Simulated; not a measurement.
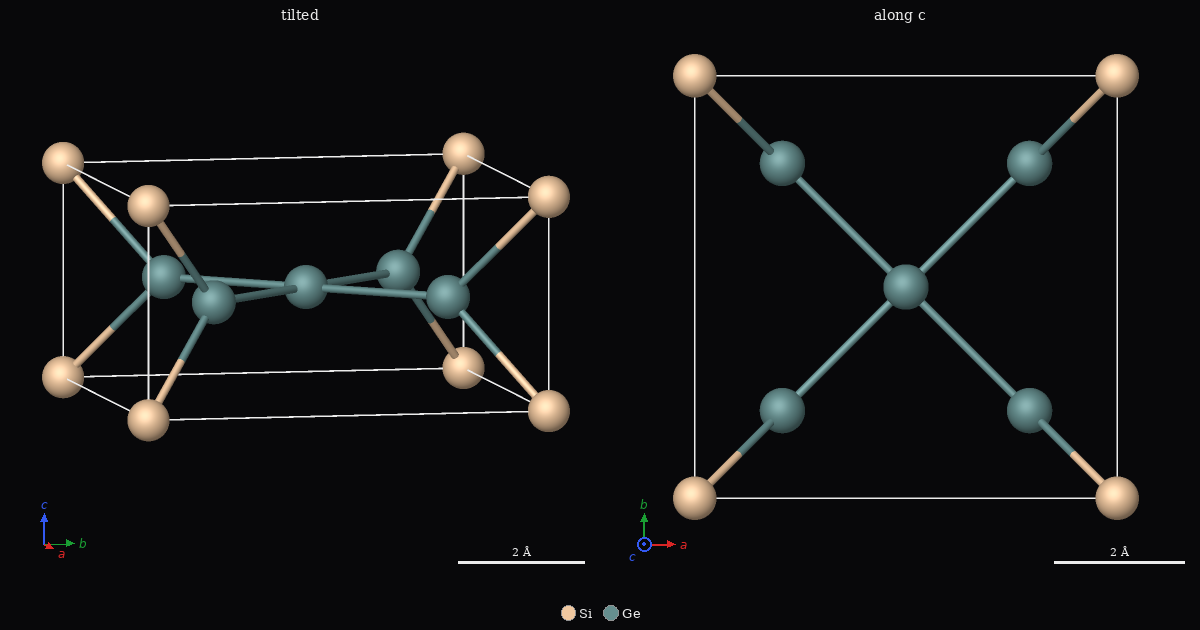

Crystal structure, ball-and-stick style, seen slightly off an axis and along the c axis. The conventional unit cell is outlined; an atom on or near a face, edge or corner is repeated at each equivalent position. Cell: a = 6.54 Å, b = 6.54 Å, c = 3.44 Å, α = 90.00°, β = 90.00°, γ = 90.00°.

Origin of the cell: a random cell made by a generator, so it need not be a real form of the compound. Earlier steps of the study, as a rule a relaxation of our own, may have changed the cell and positions, so they can lie some per cent off the listed ones. The program was used for an electronic-structure calculation on it.

Summary of the structure:

Answer. The solid is SiGe₅. The symmetry is that of P4/mmm (No. 123), on a primitive tetragonal lattice. The cell has 6 atoms, namely 1 Si, 5 Ge. About every Si there are eight Ge in a distorted cubic arrangement at about 2.6 Å. Ge takes two kinds of site: 4k with three Ge and two Si (about 2.7 Å to Ge, 2.6 Å to Si); 1d with four Ge in a square planar arrangement at about 2.7 Å. The bonds build a three-dimensional framework.

Level of theory and settings: DFT PBE, scalar-relativistic, plane waves, PAW, a basis cut at 420 eV, a 6×6×10 sampling of the Brillouin zone, Gaussian smearing of 0.1 eV, no spin polarisation.

Does it come out as a metal, or with a gap?

Answer. No gap: in this calculation bands cross the Fermi level.

What net charge does each kind of atom have (Bader)?

Answer. Si -0.03 e; Ge -0.01 to +0.06 e.

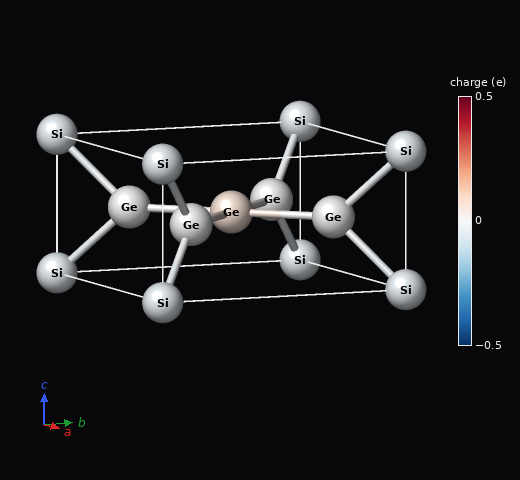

The atoms coloured by those charges. The run's cell of 6 atoms is drawn.

Can this geometry be taken as optimised?

Answer. Yes. All forces vanish to within 0.01 eV/Å. The pressure is 0.0 GPa, close to zero.

The PBE single point behind this (6 atoms in its input) took 2.4 min of wall time on one thread of Arm Neoverse V1, with a peak memory of 0.79 GiB. The command was `dft run input.yaml --threads 1 --pin off --max-ram 2560MiB --backend cpu --events-out ev --progress --plain --runs-dir out`. The host was shared, and the program was a development build.
